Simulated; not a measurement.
```
CELL_PARAMETERS angstrom
5.73549 0.00000 0.00000
0.00000 5.73549 0.00000
0.00000 0.00000 5.73549
ATOMIC_POSITIONS crystal
Pb 0.00000 0.00000 0.00000
Pb 0.50000 0.50000 0.00000
Pb 0.50000 0.00000 0.50000
Pb 0.00000 0.50000 0.50000
S 0.50000 0.00000 0.00000
S 0.00000 0.50000 0.00000
S 0.00000 0.00000 0.50000
S 0.50000 0.50000 0.50000
```

Space group Fm-3m; started from the rocksalt prototype, which need not be the ambient phase; changed on purpose from its base cell (hydrostatic strain -4.0%); computed pressure about 9 GPa in this cell.

The calculation used DFT, r2SCAN, plane waves, PAW.

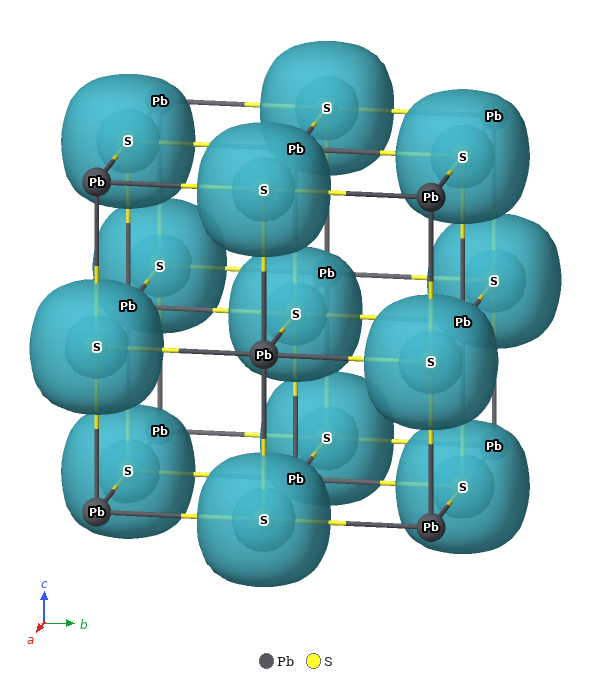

PbS. Isosurface of the electron localisation function at 0.7 (cyan), seen slightly off an axis. Only the valence region is drawn (cores and ρ < 0.01 e/Å³ removed). Sticks mark near contacts.

Core electrons are frozen (PAW), and the valence fields are smoothed inside the atomic spheres.

**Identify the bonds, lone pairs and shells in this picture.**

The ELF exceeds this value in four regions wrapped around S (the valence shell of each), counted in one cell of 8 atoms. Regions shared between cells count once. Along the contacts the grid gives the following. Pb–S (2.87 Å): the ELF peaks at about 0.85 in the valence shell of S, 0.8 Å from its nucleus, and drops to about 0.25 between the two atoms.

The r2SCAN single point behind this (2 atoms in its input) took 1.6 s (wall time) on 2 threads of AMD EPYC 7R13 (Zen 3), with a peak memory of 0.58 GiB. Launch command: `dft run input.yaml --threads 2 --pin off --max-ram 29491MiB --backend cpu --events-out ev --progress --plain --runs-dir out`. The host was shared, so the time is rough. The program was a development build.
